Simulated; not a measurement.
## Electronic structure of Sr₃Ti₂O₇ in real space

```cif
data_structure
_symmetry_space_group_name_H-M 'P 1'
_symmetry_Int_Tables_number 1
_cell_length_a 3.8990
_cell_length_b 3.8990
_cell_length_c 20.4000
_cell_angle_alpha 90.000
_cell_angle_beta 90.000
_cell_angle_gamma 90.000
_cell_volume 310.12
loop_
_atom_site_label
_atom_site_type_symbol
_atom_site_fract_x
_atom_site_fract_y
_atom_site_fract_z
_atom_site_occupancy
Sr1 Sr 0.50000 0.50000 0.00000 1
Sr2 Sr 0.00000 0.00000 0.50000 1
Sr3 Sr 0.00000 0.00000 0.31530 1
Sr4 Sr 0.50000 0.50000 0.81530 1
Sr5 Sr 0.50000 0.50000 0.18470 1
Sr6 Sr 0.00000 0.00000 0.68470 1
Ti1 Ti 0.00000 0.00000 0.09785 1
Ti2 Ti 0.50000 0.50000 0.59785 1
Ti3 Ti 0.50000 0.50000 0.40215 1
Ti4 Ti 0.00000 0.00000 0.90215 1
O1 O 0.00000 0.00000 0.00000 1
O2 O 0.50000 0.50000 0.50000 1
O3 O 0.00000 0.00000 0.19418 1
O4 O 0.50000 0.50000 0.69418 1
O5 O 0.50000 0.50000 0.30582 1
O6 O 0.00000 0.00000 0.80582 1
O7 O 0.00000 0.50000 0.09633 1
O8 O 0.50000 0.00000 0.59633 1
O9 O 0.50000 0.00000 0.09633 1
O10 O 0.00000 0.50000 0.59633 1
O11 O 0.50000 0.00000 0.40367 1
O12 O 0.00000 0.50000 0.90367 1
O13 O 0.00000 0.50000 0.40367 1
O14 O 0.50000 0.00000 0.90367 1
```

Space group I4/mmm; computed without spin polarisation.

The calculation used an electronic-structure code, DFT, r2SCAN, plane-wave PAW, default files, scalar-relativistic.

In a PAW calculation such maps are meaningful between the atoms, not at the nuclei.

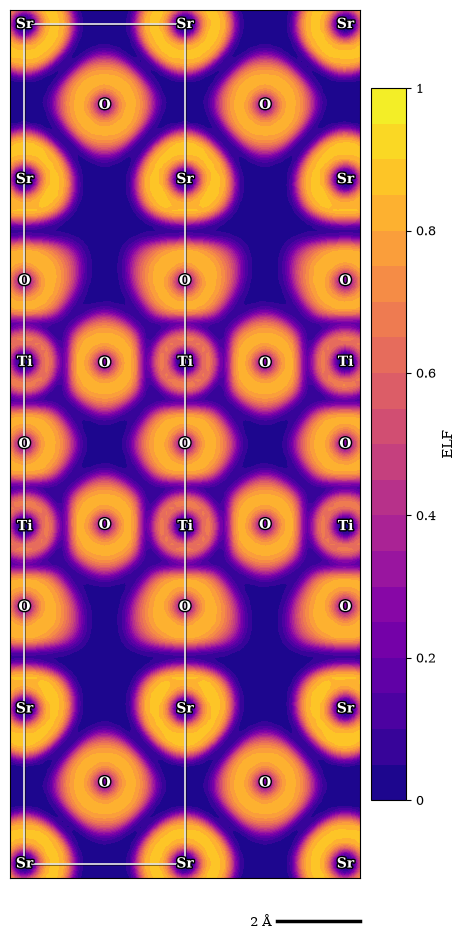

Figure 1. ELF on the (010) plane of the conventional cell.

> Describe what can be read from this map.

Atoms in the plane: Sr, Ti and O.
Ti–O (1.97 Å): the ELF peaks at about 0.80 in the valence shell of O, 0.6 Å from its nucleus, and is about 0.20 at the midpoint; no localised pair shows between them.
Sr–O (2.47 Å): the ELF peaks at about 0.85 in the valence shell of O, 0.6 Å from its nucleus, and drops to about 0.05 between the two atoms: a largely ionic contact.
Ti–O (2.00 Å): the ELF peaks at about 0.80 in the valence shell of O, 0.6 Å from its nucleus, and is about 0.20 at the midpoint (no localised pair shows between them).
Sr–O (2.66 Å): the ELF is about 0.05 at the midpoint: a largely ionic contact.
Sr–O (2.77 Å): the ELF is about 0.05 at the midpoint; a largely ionic contact.
The features right at Sr and Ti lie inside the PAW spheres, where the map follows smoothed inner orbitals and isn't to be read closely.

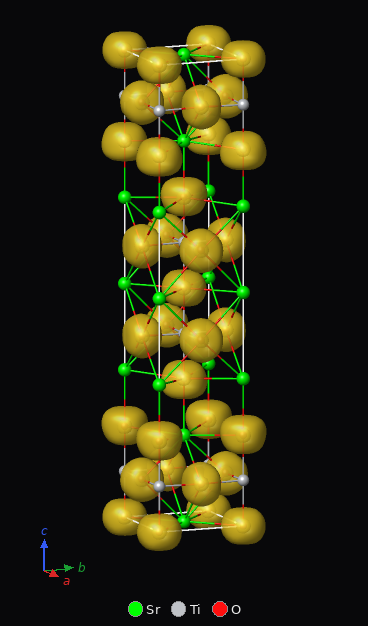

Figure 2. Isosurface of the electron localisation function at 0.65 (yellow), seen slightly off an axis. Core shells and regions of very low density are left out. Sticks mark near contacts.

> Identify the bonds, lone pairs and shells in this picture.

At this value the surface marks out 14 regions wrapped around O (the valence shell of each), counted in one cell of 24 atoms. Regions shared between cells count once. Along the contacts the grid gives the following. Ti–O (1.95 Å): the ELF peaks at about 0.85 in the valence shell of O, 0.6 Å from its nucleus, and is about 0.20 at the midpoint; no localised pair shows between them.

> Does the calculation make it a metal, or give it a gap?

It is gapped, with a Kohn–Sham gap of 2.4 eV on the k-point mesh, an upper bound to the gap of this method.

Timing: the run behind this (12 atoms in its input) took 99 s on one thread of Intel Xeon Platinum 8259CL (Skylake/Cascade Lake). Command: `dft run input.yaml --threads 1 --pin off --max-ram 2560MiB --backend cpu --events-out ev --progress --plain --runs-dir out`. The host was shared, so the time is rough. The program was a development build.
